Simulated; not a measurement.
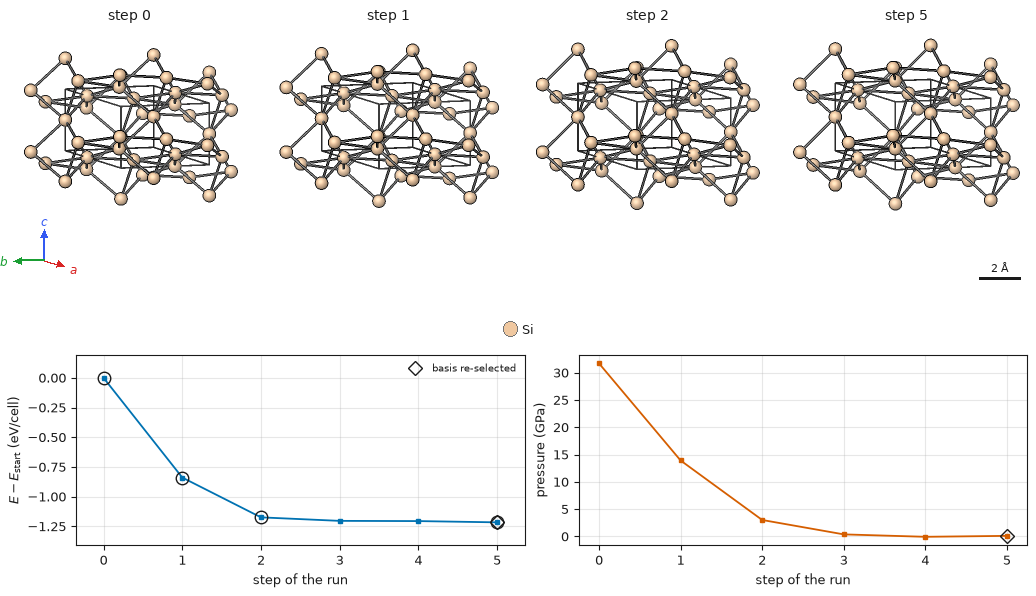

Frames of a relaxation of a crystal of Si (a generated structure, set up in P-62m) (coarse preliminary run), marked on the history of the run. A ball-and-stick model of the cell of the calculation, seen from a free direction.

Level of theory: DFT PBE, scalar-relativistic, plane waves, PAW. (plane-wave cutoff 420 eV; k-point mesh 6 × 6 × 6; occupations gaussian; smearing width 0.1 eV; no spin polarisation; cell and atoms relaxed; force threshold 0.04 eV/Å; at most 70 steps)

Question: Describe the path.

Answer: The energy falls by 1.216 eV per cell of the calculation in 4 accepted moves (5 points after the start). Largest force component: 0.11 eV/Å at the start, 0.029 eV/Å at the end. Pressure: 31.71 GPa at the start and 0.11 GPa at the end. At 1 point the geometry stayed and the basis and grid were re-selected for the new cell (energy shift of 10.7 meV per cell of the calculation at most each time). The largest moves relative to the cell, 0.088 Å, are those of Si atoms. The drawn cell changes as follows: a = b 4.427 → 4.774 Å (+7.8 %), c 3.151 → 3.476 Å (+10.3 %); the volume changes by +28.3 %. Among the contacts that change: Si–Si 2.366 → 2.609 Å, Si–Si 2.341 → 2.487 Å. Bond angles that change, for instance: Si–Si–Si 78.7° → 72.4°, Si–Si–Si 138.7° → 132.4°, Si–Si–Si 161.3° → 167.6°. The space group stays P-62m (No. 189). Energy changes below include the shifts from bases selected anew. From step 0 to 1: Si atoms move most (0.02 Å), volume +11.7 %, energy −0.839 eV per cell of the calculation. From step 1 to 2: Si atoms move most (0.05 Å), volume +10.7 %, energy −0.335 eV per cell of the calculation. From step 2 to 5: Si atoms move most (0.02 Å), volume +3.8 %, energy −42.0 meV per cell of the calculation.

```csv
step,"E − E(0), meV/atom","largest force component, eV/Å","pressure, GPa","volume, Å³/atom",note
0,0.00,0.1104,31.71,13.368,
1,-209.70,0.1942,13.92,14.933,
2,-293.47,0.1540,3.02,16.529,
3,-300.87,0.0470,0.39,17.063,
4,-301.32,0.0256,-0.06,17.150,
5,-303.98,0.0293,0.11,17.150,"same geometry, new basis"
```

The PBE cell relaxation behind this (4 atoms in its input) needed 30 s (wall time) on one thread of Arm Neoverse N1, with a peak memory of 0.32 GiB. The command was `dft run input.yaml --threads 1 --pin off --max-ram 2560MiB --backend cpu --events-out ev --progress --plain --runs-dir out`. The host was shared, so the time is rough. The program was a development build.
